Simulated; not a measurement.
Run report: K$_{2}$IrCl$_{6}$, band-structure calculation (part 2 of 2)

The same run, continued: K$_{2}$IrCl$_{6}$ (9 atoms in the cell); DFT with r2SCAN, PAW plane waves, Ueff = 3.07 eV on Ir d, spin-polarised; cutoff 500 eV, 4×4×4 k-mesh, Fermi–Dirac smearing, collinear spins. The structure is a generated one, with these elements put on the sites of a known structure type; it need not be a known phase.

Geometry of the input (Å; fractional positions):
```
0.0000  4.9372  4.9372
4.9372  0.0000  4.9372
4.9372  4.9372  0.0000
Ir 0.0000  0.0000  0.0000
K  0.2500  0.2500  0.2500
K  0.7500  0.7500  0.7500
Cl 0.7671  0.2329  0.2329
Cl 0.2329  0.7671  0.7671
Cl 0.2329  0.7671  0.2329
Cl 0.7671  0.2329  0.7671
Cl 0.2329  0.2329  0.7671
Cl 0.7671  0.7671  0.2329
```

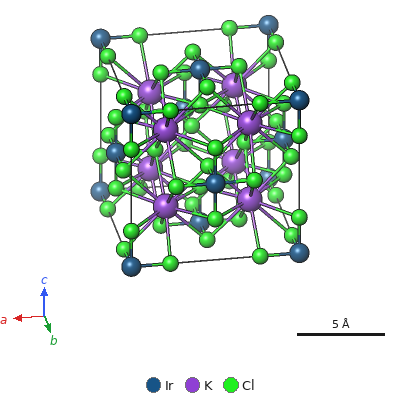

**Figure 1.** The input geometry (ball-and-stick view of the cell 4 times as large as that of the calculation, set on its symmetry axes, seen at an oblique angle).

Output, continued:
```
--- Forces (eV/Å), atoms counted from 1 ---
  atom   1  Ir    -0.00000007    -0.00000003     0.00000018
  atom   2  K      0.00199907     0.00201034    -0.00199708
  atom   3  K     -0.00199906    -0.00201033     0.00199710
  atom   4  Cl     0.62422858    -0.02090868     0.02091406
  atom   5  Cl    -0.62422853     0.02090872    -0.02091403
  atom   6  Cl    -0.02090547     0.62432308     0.02091658
  atom   7  Cl     0.02090549    -0.62432308    -0.02091655
  atom   8  Cl     0.02089638     0.02090660     0.62433854
  atom   9  Cl    -0.02089636    -0.02090658    -0.62433862
  max |Σ_I F_I| component: 1.78e-7 eV/Å
--- Stress (GPa, compression-positive) ---
        1.357102      -0.038912       0.038916
       -0.038913       1.357624       0.038922
        0.038917       0.038922       1.357697
  P = ⅓ Tr σ = 1.3575 GPa (13.575 kbar)
--- Band table (eV; the first three rows and the last of 72) ---
  k-point 0 ↑: bands = ["-91.5295", "-48.3564", "-47.5734", "-47.5731", "-26.6638", "-26.6616", "-12.6403", "-11.6946", "-11.6946", "-11.6573", "-11.6487", "-11.6487", "-9.4022", "-9.3923", "-9.3923", "-9.3777", "-9.3681", "-9.3680", "-2.9042", "-2.5834", "-2.2613", "-2.2613", "-1.9292", "-1.9292", "-0.6146", "-0.5449", "-0.5448", "1.2590", "1.2590", "1.3299", "1.3777", "1.6827", "1.7181", "1.7181", "1.8144", "1.8145", "2.1514", "2.1514", "2.2197", "6.4106", "6.4107", "8.5172", "9.2880", "9.6981", "9.9496", "9.9497", "10.8251", "10.8928", "10.8928", "11.5264"]
  k-point 1 ↑: bands = ["-91.5295", "-48.3564", "-47.5734", "-47.5731", "-26.6634", "-26.6619", "-12.6005", "-11.7337", "-11.7295", "-11.7294", "-11.6191", "-11.6190", "-9.3829", "-9.3829", "-9.3759", "-9.3653", "-9.3653", "-9.3649", "-2.9130", "-2.3728", "-2.2457", "-2.2456", "-2.0042", "-2.0042", "-0.7153", "-0.3122", "-0.3121", "1.0233", "1.0233", "1.0775", "1.4124", "1.5854", "1.6430", "1.6430", "1.9649", "1.9650", "2.0386", "2.0387", "2.1125", "6.2482", "6.2483", "9.0758", "9.8738", "10.0994", "10.3666", "10.3666", "11.0329", "11.3850", "11.3850", "11.7606"]
  k-point 2 ↑: bands = ["-91.5295", "-48.3564", "-47.5734", "-47.5731", "-26.6627", "-26.6626", "-12.5536", "-11.8161", "-11.7514", "-11.7513", "-11.6024", "-11.6024", "-9.3715", "-9.3715", "-9.3646", "-9.3646", "-9.3532", "-9.3496", "-2.9225", "-2.2517", "-2.2517", "-2.1091", "-2.0372", "-2.0372", "-0.8394", "-0.0773", "-0.0773", "0.7226", "0.8545", "0.8545", "1.5311", "1.5353", "1.6419", "1.6420", "1.7398", "1.7399", "1.9696", "2.1377", "2.1377", "6.1088", "6.1088", "10.0265", "10.2493", "10.9498", "11.1636", "11.1840", "11.1841", "11.4158", "11.4158", "11.9324"]
  k-point 35 ↓: bands = ["-91.0372", "-47.3015", "-47.1460", "-47.1459", "-26.6613", "-26.6612", "-12.5146", "-11.7703", "-11.7027", "-11.7024", "-11.5715", "-11.5646", "-9.3777", "-9.3714", "-9.3703", "-9.3636", "-9.3437", "-9.3401", "-2.2803", "-2.1057", "-2.0687", "-1.8618", "-1.7726", "-0.8109", "-0.7778", "-0.1061", "-0.0651", "0.7856", "0.9174", "0.9176", "1.5501", "1.6910", "1.7040", "1.8353", "1.8375", "1.9982", "2.1857", "2.3511", "3.8856", "6.3161", "6.3348", "10.0502", "10.2636", "11.1670", "11.1993", "11.2167", "11.2929", "11.4285", "11.4333", "11.9880"]
Occupation matrices written to [file]
--- Löwdin populations: 9 sites ---
  site symbol       q [e]    m [muB]
     0     Ir     15.9173     0.7471
     1      K      8.2407     0.0029
     2      K      8.2407     0.0029
     3     Cl      7.3807     0.0406
     4     Cl      7.3807     0.0406
     5     Cl      7.3808     0.0406
     6     Cl      7.3808     0.0406
     7     Cl      7.3808     0.0406
     8     Cl      7.3808     0.0406
  spilling = 0.004115 (of n_electrons = 77.000000)
--- Bader charges: 9 sites ---
  site symbol  charge [e]  shift [e]    m [muB]
     0     Ir      1.2843     0.0127     0.7420
     1      K      0.8957     0.0000     0.0030
     2      K      0.8957     0.0000     0.0030
     3     Cl     -0.5126     0.0021     0.0419
     4     Cl     -0.5126     0.0021     0.0419
     5     Cl     -0.5126     0.0021     0.0419
     6     Cl     -0.5126     0.0021     0.0419
     7     Cl     -0.5126     0.0021     0.0419
     8     Cl     -0.5126     0.0021     0.0419
  estimated error of the sums over rays = 2.7e-4 e
```

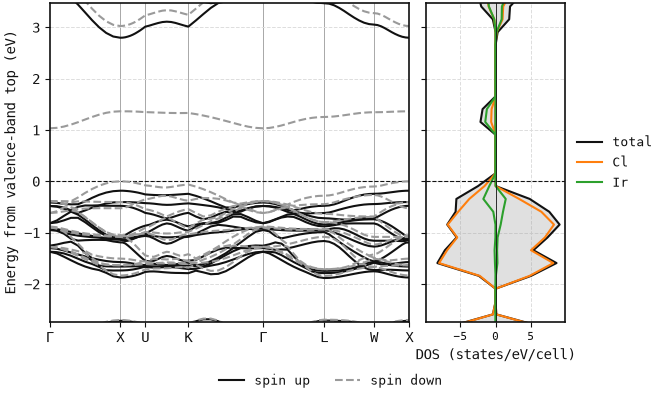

**Figure 2.** Band structure along Γ–X–U–K–Γ–L–W–X and density of states (projected on Löwdin-orthogonalised atomic shells), with energies from the valence-band top. There is a gap of 1.03 eV on this path, indirect, from X to Γ.

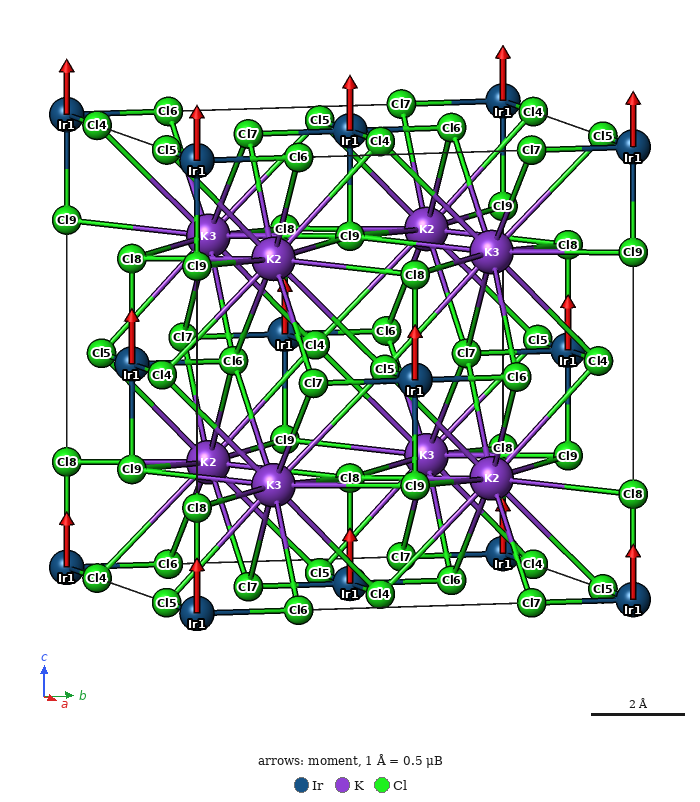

**Figure 3.** Magnetic moments of the sites as red arrows (ball-and-stick view of the cell 4 times as large as that of the calculation, set on its symmetry axes, seen slightly off an axis; atoms are numbered from 1 in the order of the input); small moments hardly show. The run is collinear, so the axis drawn is arbitrary. Site moments: Ir1 (0.62 μB). They are counted near the atoms and needn't add up to the moment of the cell.

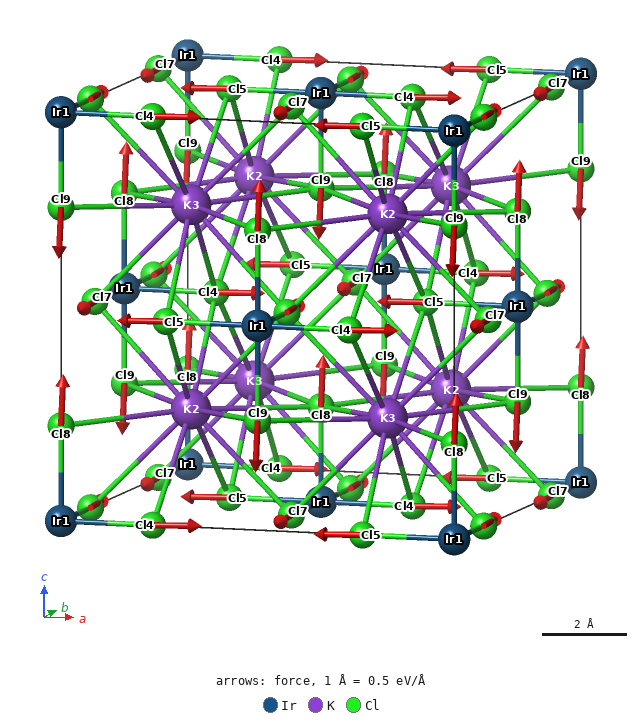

**Figure 4.** Forces on the atoms as red arrows (ball-and-stick view of the cell 4 times as large as that of the calculation, set on its symmetry axes, seen slightly off an axis; atoms are numbered from 1 in the order of the input); the smallest are left out. The largest act on all 6 Cl atoms (0.63 eV/Å). The geometry is not a stationary point of this energy.

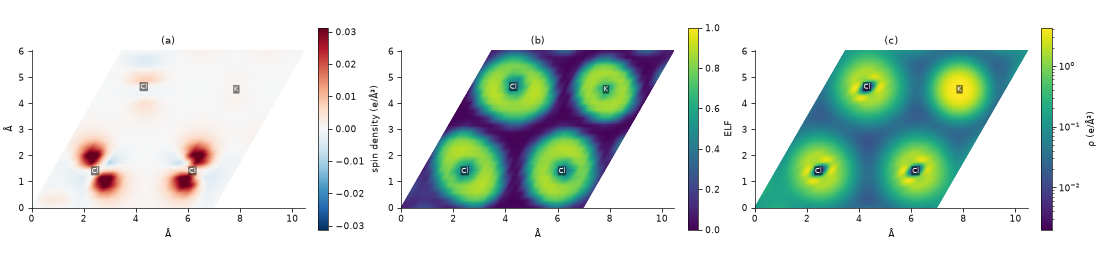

**Figure 5.** (a) spin density; (b) electron localisation function; (c) valence pseudo-density on the plane of lattice vectors 2 and 3 of the input at fractional height 0.750 along vector 1, interpolated from points about 0.3 Å apart. The plane passes within 0.2 Å of K and Cl sites. The density dies away to nearly zero in parts of this plane. The fields are smooth PAW fields, not the true ones close to the nuclei.

Time and hardware: the run behind this (9 atoms in its input) took 4 min of wall time on 2 threads of Intel Xeon Platinum 8259CL (Skylake/Cascade Lake). The command was `dft run input.yaml --threads 2 --pin off --max-ram 5120MiB --backend cpu --events-out ev --progress --plain --runs-dir out`. The host was shared, and the program was a development build.
